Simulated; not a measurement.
System: SrHfO₃, space group Pm-3m (No. 221) (cell built by us, not taken from a database).

Structure:
```xyz
5
Lattice="3.9533 0.0000 0.0000 0.0000 3.9533 0.0000 0.0000 0.0000 3.9533" Properties=species:S:1:pos:R:3 pbc="T T T"
Sr    0.0000    0.0000    0.0000
Hf    1.9767    1.9767    1.9767
O     1.9767    1.9767    0.0000
O     1.9767    0.0000    1.9767
O     0.0000    1.9767    1.9767
```

Computed with an electronic-structure code: Born effective charges by linear response at the zone centre, in units of the proton charge, Cartesian axes of the given cell; DFT, r2SCAN, plane waves, PAW. Level: r2SCAN, no spin polarisation.

- periodic directions: 3
- potentials: PAW
- wave cutoff: 500 eV
- k mesh: 6×6×6

What does the calculation give for the mean Born effective charge of each atom? The cases: Sr; Hf; O 1; O 2; O 3.

The largest in size is that of Hf, 5.74 e, and the charges add up to 0.00 e. O 1, O 2 and O 3 are equally anisotropic; for O 1: its diagonal components run from −4.54 to −1.88 e.

```json
{"atom": "Sr", "mean Born effective charge (e)": "2.571", "Born charge xx (e)": "2.571", "Born charge zz (e)": "2.571"}
{"atom": "Hf", "mean Born effective charge (e)": "5.735", "Born charge xx (e)": "5.735", "Born charge zz (e)": "5.735"}
{"atom": "O 1", "mean Born effective charge (e)": "-2.769", "Born charge xx (e)": "-1.883", "Born charge zz (e)": "-4.541"}
{"atom": "O 2", "mean Born effective charge (e)": "-2.769", "Born charge xx (e)": "-1.883", "Born charge zz (e)": "-1.883"}
{"atom": "O 3", "mean Born effective charge (e)": "-2.769", "Born charge xx (e)": "-4.541", "Born charge zz (e)": "-1.883"}
```

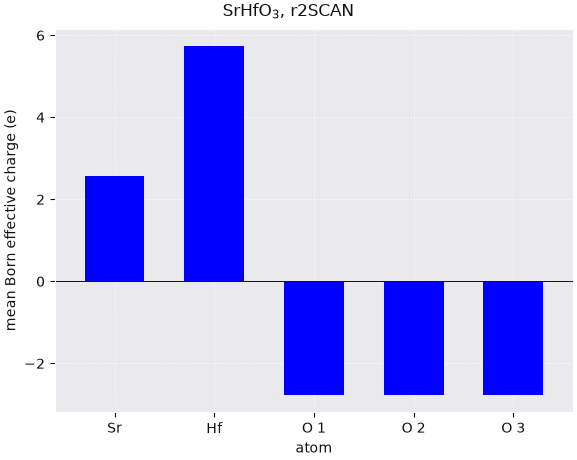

Caveats: empty bands loosely converged; reference bands not vouched for.

The run behind this (5 atoms in its input) took 32 s on one NVIDIA H100 GPU, with 2 threads of AMD EPYC 7R13 (Zen 3). The host was shared with other jobs. The program was a development build.
